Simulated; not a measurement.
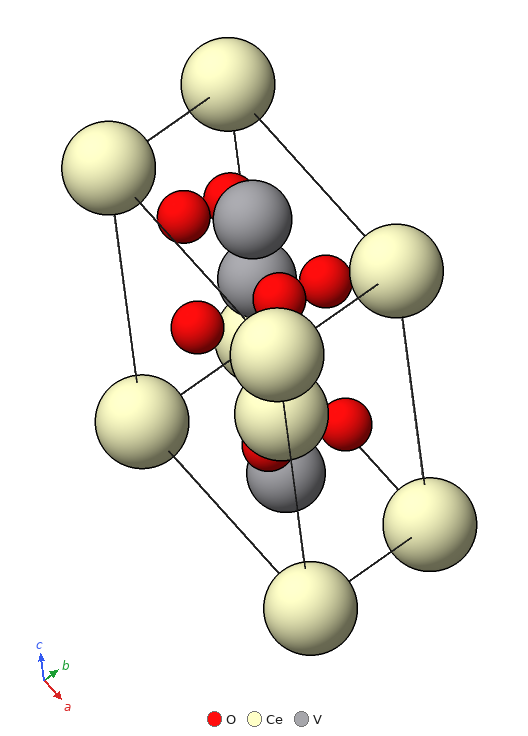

The figure gives a spheres-only picture of the atoms, viewed slightly off an axis. Atoms at the boundary of the simulation cell (the box) are drawn once for each face, edge or corner they touch.

```xyz
12
Lattice="-3.6726 3.6726 3.2411 3.6726 -3.6726 3.2411 3.6726 3.6726 -3.2411" Properties=species:S:1:pos:R:3 pbc="T T T"
O     0.0000    1.3956    2.2688
O     2.2770    0.0000    0.6482
O     3.6726    2.2770   -0.9723
O     5.0682    0.0000    0.6482
O     3.6726   -1.3956    2.5929
O     2.2770    3.6726    0.9723
O     3.6726    1.3956    2.5929
O     1.3956    0.0000    4.2135
Ce    0.0000    0.0000    0.0000
Ce    0.0000    3.6726    1.6206
V     0.0000    0.0000    3.2411
V     3.6726    0.0000    1.6206
```

Theory: DFT, PAW plane waves, r2SCAN. Numerical settings: an energy cutoff of 500 eV, a 4×4×4 sampling of the Brillouin zone, Fermi-Dirac smearing of 0.1 eV, no spin polarisation (a spin-restricted run, not always the ground state).

### Predict the Bader charges.

Ce +2.29 e; V +2.23 e; O -1.13 e.

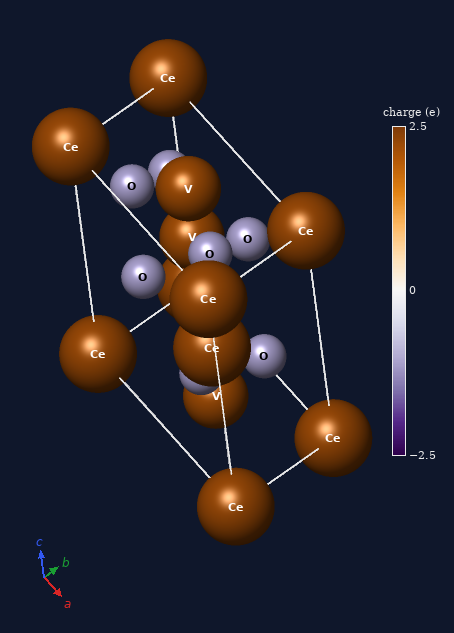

The atoms coloured by those charges.

Origin: a generated cell, made by putting these elements into a known structure type (the compound may or may not exist in this form); unrelaxed. It was the input of a calculation with the program.

At this level of theory the cell isn't at rest (force components up to 1.2 eV/Å), so its distances can differ from those at equilibrium, the more so the softer the solid.

The run behind this (12 atoms in its input) took 3.4 min of wall time on one thread (processor not recorded). The program was a development build.
